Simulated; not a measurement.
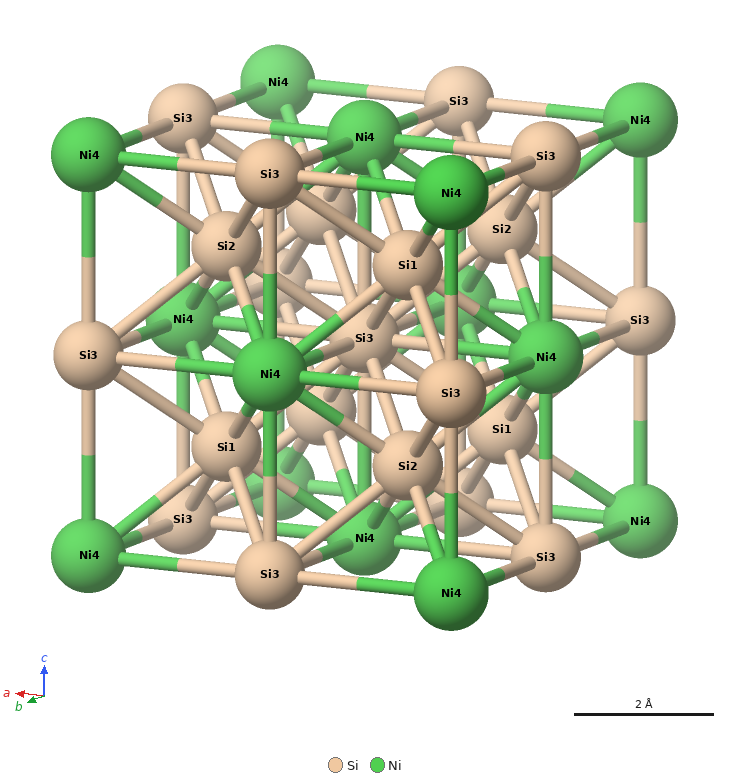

Figure 1. The structure (ball-and-stick view of the cell 4 times as large as that of the calculation, set on its symmetry axes, seen at an oblique angle; atoms are numbered from 1 in the order of the input). An atom can appear more than once, as a periodic image. Near neighbours in the periodic cell (some may lie outside the picture): Si has 4 Ni at 2.56 Å and 4 Si at 2.56 Å; Si has 6 Ni at 2.95 Å and 8 Si at 2.56 Å; Ni has 14 Si at 2.56 to 2.95 Å.

## What a change does: single-point calculation on NiSi3

System: NiSi3 (4 atoms in the cell).
Method of the first run: DFT r2SCAN, scalar-relativistic, plane waves, PAW, spin-polarised.

The structure was built on a prototype by a generator; it need not be a known phase. Text and figures count atoms from 1; the logs count them from 0 in places.

The input, the first run:
```yaml
crystal:
  lattice:
    - [0.0, 2.9546283616, 2.9546283616]
    - [2.9546283616, 0.0, 2.9546283616]
    - [2.9546283616, 2.9546283616, 0.0]
  atoms:
    - { symbol: Si, position: [0.25, 0.25, 0.25] }
    - { symbol: Si, position: [0.75, 0.75, 0.75] }
    - { symbol: Si, position: [0.5, 0.5, 0.5] }
    - { symbol: Ni, position: [0.0, 0.0, 0.0], spin: 2.5 }
basis:
  ecutwfc: 500
kpoints:
  mp_grid: { grid: [12, 12, 12] }
hamiltonian:
  xc: r2scan
scf:
  occupations: { method: gaussian, width: 0.1 }
  lower_state_search: "off"
output:
  forces: true
  stress: true
  eigenvalues: true
  populations: true
magnetization:
  spin_polarized: true
```

Launched with:
```bash
dft run input.yaml --threads 1 --pin off --max-ram 2560MiB --backend cpu --events-out ev --progress --plain --runs-dir out
```

Hardware: 1 thread of Arm Neoverse V2, 24 GiB of memory available, shared host.

Output, shortened to warnings, some set-up lines, iterations and results (the first run):
```
WARN: the starting moments were not kept: the SCF closed with an absolute magnetisation of 6.2e-5 μB, where they sum to 2.5 μB in size (1 site). That is at most 0.1 of that sum. Measured as dr2_m measures the in/out step, that magnetisation stands 4.6e-9 eV from none, at or under the dr2_threshold of 1.0e-7 eV: it is no larger than a step whose dr2_m would equal this threshold. The system may …
Basis set: ecut = 500 eV, 1363 PW (Γ), exchange–correlation on 128×128×128 points (64 copies of the dense FFT grid, shifted against one another)
Symmetry: 48 space group operations
k-points: 72 of 1728
Initial density: superposition of atomic densities (chi_scale 0.1, normalization cell)
[...]
SCF iter   1: F=-7754.716499 eV  HF=-7760.349796 eV  |F-HF|=5.63e0  |Δ(HF+E_count)|=         —  Δρ=1.81e-1 (↑5.53e-2 ↓1.81e-1)  dr2=7.94e0  dr2_τ=7.64e-2  dr2_m=6.41e0  …
SCF iter   2: F=-7758.953377 eV  HF=-7760.371881 eV  |F-HF|=1.42e0  |Δ(HF+E_count)|=   2.21e-2  Δρ=8.10e-2 (↑8.10e-2 ↓2.04e-2)  dr2=1.51e0  dr2_τ=1.12e-2  dr2_m=1.02e0  …
SCF iter   3: F=-7759.753742 eV  HF=-7760.446055 eV  |F-HF|=6.92e-1  |Δ(HF+E_count)|=   7.42e-2  Δρ=8.48e-2 (↑4.23e-2 ↓8.48e-2)  dr2=1.32e0  dr2_τ=1.18e-2  dr2_m=1.86e0  …
SCF iter   4: F=-7755.332217 eV  HF=-7760.787686 eV  |F-HF|=5.46e0  |Δ(HF+E_count)|=   3.42e-1  Δρ=7.16e-2 (↑7.16e-2 ↓5.39e-2)  dr2=6.39e0  dr2_τ=1.13e-2  dr2_m=4.24e-2  …
SCF iter   5: F=-7760.183476 eV  HF=-7760.485864 eV  |F-HF|=3.02e-1  |Δ(HF+E_count)|=   3.02e-1  Δρ=4.61e-2 (↑4.61e-2 ↓1.14e-2)  dr2=5.05e-1  dr2_τ=5.37e-3  dr2_m=3.81e-1  …
[... 22 lines ...]
SCF iter  28: F=-7760.668549 eV  HF=-7760.668549 eV  |F-HF|=6.74e-9  |Δ(HF+E_count)|=   2.08e-7  Δρ=3.44e-6 (↑3.44e-6 ↓1.55e-6)  dr2=8.75e-9  dr2_τ=1.77e-11  dr2_m=7.10e-10  …
SCF iter  29: F=-7760.668549 eV  HF=-7760.668549 eV  |F-HF|=6.83e-10  |Δ(HF+E_count)|=   1.34e-8  Δρ=2.12e-6 (↑8.65e-7 ↓2.12e-6)  dr2=3.91e-9  dr2_τ=6.60e-12  dr2_m=1.95e-10  …
SCF iter  30: F=-7760.668549 eV  HF=-7760.668549 eV  |F-HF|=3.64e-9  |Δ(HF+E_count)|=  8.44e-10  Δρ=9.41e-7 (↑2.56e-7 ↓9.41e-7)  dr2=2.55e-10  dr2_τ=8.30e-13  dr2_m=1.44e-10  …
SCF iter  31: F=-7760.668549 eV  HF=-7760.668549 eV  |F-HF|=5.46e-12  |Δ(HF+E_count)|=   4.94e-9  Δρ=3.97e-7 (↑1.13e-7 ↓3.97e-7)  dr2=6.98e-11  dr2_τ=2.40e-13  dr2_m=1.86e-11 …
SCF 1 converged in 31 iterations: F = -7760.668549 eV  dr2 = 6.98e-11
this state was not tested for a lower state beside it, because the mixer in use, unlike msr1, does not test its closes by its own steps (another_mixer; see scf.mixing.algorithm and scf.lower_state_search)
SCF converged after 31 iterations
Magnetization: -0.0000 μB (15.0000 up, 15.0000 down)
Absolute magnetization: 0.0001 μB (∫|ρ↑−ρ↓|, with the PAW one-centre terms)
Spin contamination: 0.0000 ħ² per cell (⟨S²⟩ above its minimum at these occupations)
Per-site moments (μB) at R_I (Å): [(-2.679534395928665e-6, 1.055498078203633), (-2.6795343959326424e-6, 1.0554980782036325), (-5.006179905164068e-6, 1.0554980782036325), (-3.745564065144179e-5, 1.0554980782036327)]
Free energy (F): -7760.668549 eV
Harris-Foulkes:  -7760.668549 eV  (|F-HF|=5.46e-12)
Internal energy: -7760.654071 eV  (E = F + TS)
E sigma→0 (E₀):  -7760.661310 eV
Entropy (-TS):   -0.014477 eV (-3.619 meV/atom)
Fermi energy:    13.171091 eV
--- Per-component energies (eV) ---
  E_band       = -320.886285
  E_kinetic    = 410.261743
  E_local      = -4964.642724  (includes V_loc(G=0)·N_el)
  E_nonlocal   = 718.230728
  E_hartree    = 2173.605181
  E_xc         = -236.047589
  E_vxc        = -272.065875  (∫ρ·V_xc dr)
  E_paw        = -3205.860880  (= ΣΔE_a)
  E_vpaw       = -575.538447  (= ΣTr[D̂ρ^β])
  E_aug_tail   = 0.000267  (compensation charges beyond the density's cutoff)
  E_vtau       = 15.656900  (kinetic-family band-sum trace: ∫τ·v_τ [+ j·A + Jᵃ·Aᵃ] dr)
  E_ewald      = -2655.671429
  E_core_change = -0.529368  (= ΣΔE_core)
  E_smearing   = -0.014477  (= −TS)
  E_closure    = -0.000000  (closes the sum)
  Σ components = -7760.668549   (vs F -7760.668549, Δ=0.00e0)
--- Forces (eV/Å), atoms counted from 1 ---
  atom   1  Si     0.00000000     0.00000000     0.00000000
  atom   2  Si     0.00000000     0.00000000     0.00000000
  atom   3  Si     0.00000000    -0.00000000     0.00000000
  atom   4  Ni    -0.00000000     0.00000000     0.00000000
  max |Σ_I F_I| component: 6.01e-17 eV/Å
--- Stress (GPa, compression-positive) ---
       -1.115997      -0.000000       0.000000
       -0.000000      -1.115997      -0.000000
       -0.000000      -0.000000      -1.115997
  P = ⅓ Tr σ = -1.1160 GPa (-11.160 kbar)
--- Löwdin populations: 4 sites ---
  site symbol       q [e]    m [muB]
     0     Si      4.0165    -0.0000
     1     Si      4.0165    -0.0000
     2     Si      3.9987    -0.0000
     3     Ni     17.4540    -0.0000
  spilling = 0.017141 (of n_electrons = 30.000000)
```

The input of the second run differs as follows (lines with − go, lines with + come):
```diff
-  ecutwfc: 500
+  ecutwfc: 420
-  xc: r2scan
+  xc: pbesol
+  write_density: true
+  write_potential: true
+  elf: true
+  volumetric_format: npy
```

How does the second run compare with the first run?

The total energies belong to different methods, so their difference says nothing on which is more stable or more accurate. The pressure goes from −1.12 to 0.01 GPa. The functional changes from r2SCAN to PBEsol. The SCF takes 20 iterations against 31. The plane waves at Γ go from 1363 to 965. On the same kind of shared host the second run took about 0.27 times as long.

Output, shortened to warnings, some set-up lines, iterations and results (the second run):
```
WARN: the starting moments were not kept: the SCF closed with an absolute magnetisation of 1.2e-6 μB, where they sum to 2.5 μB in size (1 site). That is at most 0.1 of that sum. Measured as dr2_m measures the in/out step, that magnetisation stands 1.1e-13 eV from none, at or under the dr2_threshold of 1.0e-7 eV: it is no larger than a step whose dr2_m would equal this threshold. The system may …
Basis set: ecut = 420 eV, 965 PW (Γ), exchange–correlation on 60×60×60 points (8 copies of the dense FFT grid, shifted against one another)
Symmetry: 48 space group operations
k-points: 72 of 1728
Initial density: superposition of atomic densities (chi_scale 0.1, normalization cell)
[...]
SCF iter   1: F=—  HF=-7668.455521 eV  |F-HF|=—  |Δ(HF+E_count)|=         —  Δρ=1.74e-1 (↑7.04e-2 ↓1.74e-1)  dr2=5.70e0  dr2_m=6.93e0  M=0.500 μB ∫|m|=0.634 μB  β_m=0.30  …
SCF iter   2: F=—  HF=-7668.538971 eV  |F-HF|=—  |Δ(HF+E_count)|=   8.35e-2  Δρ=9.58e-2 (↑9.58e-2 ↓2.70e-2)  dr2=1.70e0  dr2_m=1.63e0  M=0.891 μB ∫|m|=1.058 μB  β_m=0.30  …
SCF iter   3: F=—  HF=-7668.510230 eV  |F-HF|=—  |Δ(HF+E_count)|=   2.87e-2  Δρ=8.75e-2 (↑5.07e-2 ↓8.75e-2)  dr2=1.11e0  dr2_m=2.22e0  M=0.509 μB ∫|m|=0.646 μB  β_m=0.30  …
SCF iter   4: F=—  HF=-7668.671312 eV  |F-HF|=—  |Δ(HF+E_count)|=   1.61e-1  Δρ=7.36e-2 (↑7.36e-2 ↓2.25e-2)  dr2=3.81e0  dr2_m=3.26e-1  M=0.846 μB ∫|m|=0.986 μB  β_m=0.30  …
SCF iter   5: F=—  HF=-7668.497853 eV  |F-HF|=—  |Δ(HF+E_count)|=   1.73e-1  Δρ=4.41e-2 (↑3.88e-2 ↓4.41e-2)  dr2=1.49e-2  dr2_m=8.13e-1  M=0.509 μB ∫|m|=0.636 μB  β_m=0.30  …
[... 11 lines ...]
SCF iter  17: F=—  HF=-7668.655075 eV  |F-HF|=—  |Δ(HF+E_count)|=   6.92e-6  Δρ=1.05e-4 (↑4.92e-5 ↓1.05e-4)  dr2=8.35e-6  dr2_m=4.59e-7  M=0.001 μB ∫|m|=0.001 μB  β_m=0.83  …
SCF iter  18: F=—  HF=-7668.655075 eV  |F-HF|=—  |Δ(HF+E_count)|=   5.11e-7  Δρ=1.79e-5 (↑1.79e-5 ↓4.04e-6)  dr2=1.25e-7  dr2_m=4.60e-8  M=0.000 μB ∫|m|=0.000 μB  β_m=0.92  …
SCF iter  19: F=-7668.655075 eV  HF=-7668.655075 eV  |F-HF|=5.00e-9  |Δ(HF+E_count)|=   1.55e-8  Δρ=2.10e-6 (↑2.10e-6 ↓1.75e-6)  dr2=6.23e-9  dr2_m=2.15e-10  M=0.000 μB …
SCF iter  20: F=-7668.655075 eV  HF=-7668.655075 eV  |F-HF|=2.73e-12  |Δ(HF+E_count)|=  4.18e-11  Δρ=1.02e-7 (↑1.02e-7 ↓6.35e-8)  dr2=1.08e-12  dr2_m=2.53e-12  M=0.000 μB …
SCF 1 converged in 20 iterations: F = -7668.655075 eV  dr2 = 1.08e-12
SCF converged after 20 iterations
Magnetization: 0.0000 μB (15.0000 up, 15.0000 down)
Absolute magnetization: 0.0000 μB (∫|ρ↑−ρ↓|, with the PAW one-centre terms)
Spin contamination: 0.0000 ħ² per cell (⟨S²⟩ above its minimum at these occupations)
Per-site moments (μB) at R_I (Å): [(-8.456628794330569e-9, 1.055498078203633), (-8.45662879578363e-9, 1.0554980782036325), (-2.22570991902113e-8, 1.0554980782036325), (2.962054337357376e-7, 1.0554980782036327)]
Free energy (F): -7668.655075 eV
Harris-Foulkes:  -7668.655075 eV  (|F-HF|=2.73e-12)
Internal energy: -7668.640027 eV  (E = F + TS)
E sigma→0 (E₀):  -7668.647551 eV
Entropy (-TS):   -0.015048 eV (-3.762 meV/atom)
Fermi energy:    13.086697 eV
--- Per-component energies (eV) ---
  E_band       = -295.907404
  E_kinetic    = 411.049559
  E_local      = -4957.149153  (includes V_loc(G=0)·N_el)
  E_nonlocal   = 717.231108
  E_hartree    = 2162.243949
  E_xc         = -252.881808
  E_vxc        = -255.325459  (∫ρ·V_xc dr)
  E_paw        = -3093.754734  (= ΣΔE_a)
  E_vpaw       = -536.201891  (= ΣTr[D̂ρ^β])
  E_aug_tail   = 0.000511  (compensation charges beyond the density's cutoff)
  E_ewald      = -2655.671429
  E_core_change = 0.291971  (= ΣΔE_core)
  E_smearing   = -0.015048  (= −TS)
  E_closure    = -0.000000  (closes the sum)
  Σ components = -7668.655075   (vs F -7668.655075, Δ=0.00e0)
--- Forces (eV/Å), atoms counted from 1 ---
  atom   1  Si    -0.00000000    -0.00000000    -0.00000000
  atom   2  Si    -0.00000000    -0.00000000    -0.00000000
  atom   3  Si     0.00000000    -0.00000000     0.00000000
  atom   4  Ni    -0.00000000     0.00000000     0.00000000
  max |Σ_I F_I| component: 2.78e-17 eV/Å
--- Stress (GPa, compression-positive) ---
        0.010626       0.000000      -0.000000
       -0.000000       0.010626      -0.000000
        0.000000      -0.000000       0.010626
  P = ⅓ Tr σ = 0.0106 GPa (0.106 kbar)
--- Löwdin populations: 4 sites ---
  site symbol       q [e]    m [muB]
     0     Si      4.0211     0.0000
     1     Si      4.0211     0.0000
     2     Si      4.0004     0.0000
     3     Ni     17.4632     0.0000
  spilling = 0.016470 (of n_electrons = 30.000000)
```

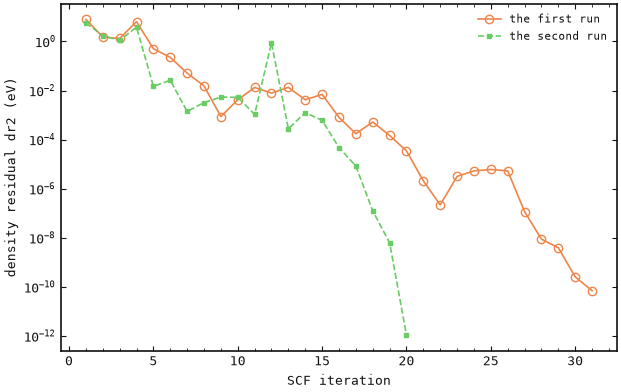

Figure 2. Convergence of the two runs: density residual dr2 against the SCF iteration. The first run takes 31 iterations in all, and the second run takes 20.

The two runs side by side:

```tsv
quantity	the first run	the second run
outcome	converged	converged
free energy per atom (eV)	−1940.1671	−1917.1638
energy per atom, smearing taken to zero (eV)	−1940.1653	−1917.1619
gap on the mesh (eV)	0.00	0.00
net moment of the cell (μB)	0.00	0.00
absolute moment of the cell (μB)	0.00	0.00
pressure (GPa)	−1.12	0.01
largest force (eV/Å)	0.000	0.000
SCF iterations	31	20
irreducible k-points	72	72
plane waves at Γ	1363	965
wall time (shared host)	64 s	17 s
```

For the first run: The electronic state found may not be the lowest one. Warnings: starting moments were lost or changed; no lower state was ruled out. For the second run: Warnings: starting moments were lost or changed.
